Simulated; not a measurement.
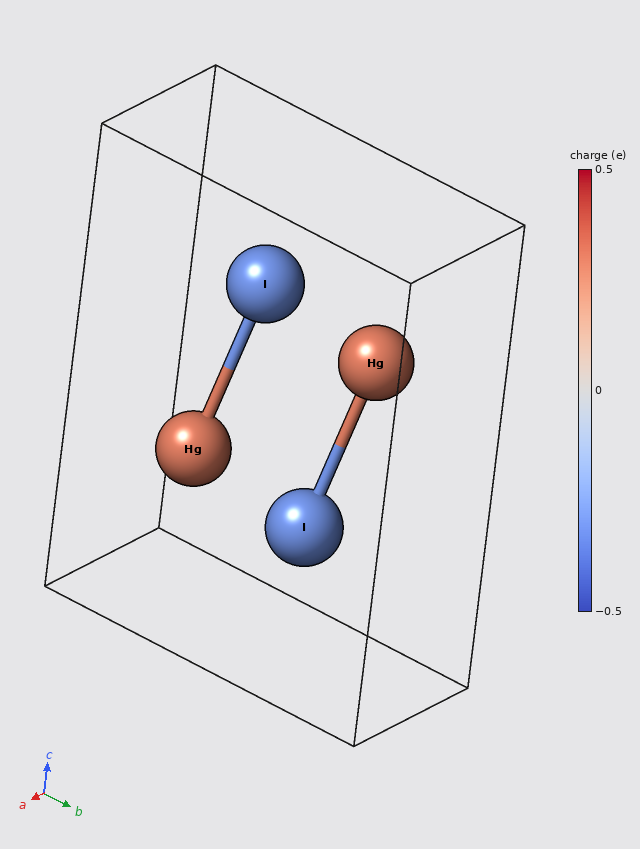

Structure drawing (ball-and-stick), viewed slightly off an axis. The cell (the run's own, in a reduced setting) is outlined; an atom on or near a face, edge or corner is repeated at each equivalent position. The atoms of this HgI cell are coloured by their Bader charge.

Electronic-structure method: unnamed code, DFT PBE, scalar-relativistic, plane waves, PAW. Parameters: wavefunction cutoff 420 eV, k-points about 0.21 Å⁻¹ apart, Gaussian smearing of 0.02 eV, no spin polarisation.

**What do the colours say about charge transfer?**

Most positive: Hg; most negative: I. Charges: about Hg +0.3 e; I -0.3 e. Little charge moves, as in a metallic or covalent solid.

The structure comes from a structure as deposited in the Crystallography Open Database. Earlier steps of the study, as a rule a relaxation of our own, may have changed the cell and positions, so they can lie some per cent off the listed ones. The program was used for an electronic-structure calculation on it.

Time and hardware: the PBE single point behind this (4 atoms in its input) took 3.5 min on one thread of Intel Xeon at 2.5 GHz (Skylake/Cascade Lake), with a peak memory of 0.97 GiB. The host was shared, so the time is rough. The program was a development build.
